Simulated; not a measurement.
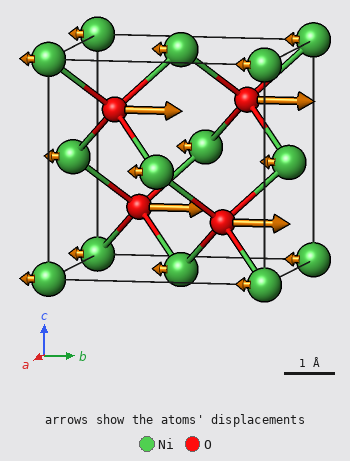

The lowest optical mode of a crystal of NiO (a generated structure), space group F-43m (No. 216), at the zone centre. The orange arrows give the relative displacements of the atoms. Style: ball-and-stick. Shown: the conventional cell (4 times the calculation's cell), slightly off an axis. Lengths and directions refer to the drawn axes.

Computed with DFT PBE, scalar-relativistic, plane waves, PAW. (plane-wave cutoff 420 eV; k-point mesh 22 × 22 × 22; occupations gaussian; smearing width 0.2 eV; collinear spin)

The frequencies depend somewhat on the k-mesh and the smearing.

Is the structure stable against all modes at this point?

Answer. Yes: this softest mode has a real frequency, and so have all others here. That speaks for this wave vector alone: the rest of the zone isn't judged here. This is the T₂ mode (triply degenerate; one member of the set is drawn) at 49.7 meV, the only optical level, infrared- and Raman-active by symmetry. The O sublattice moves against the Ni sublattice, along b; the kinetic energy is shared as O 79 %, Ni 21 %. In this calculation the crystal has no gap, so free carriers would screen its infrared response.

Run time: the PBE phonon run behind this needed 6.5 min on one thread of AMD EPYC 7R43 (Zen 3), with a peak memory of 1.7 GiB. The command was `dft run input.yaml --threads 1 --pin off --max-ram 3072MiB --backend cpu --events-out ev --progress --plain --runs-dir out`. The host was shared, so the time is rough. The program was a development build.
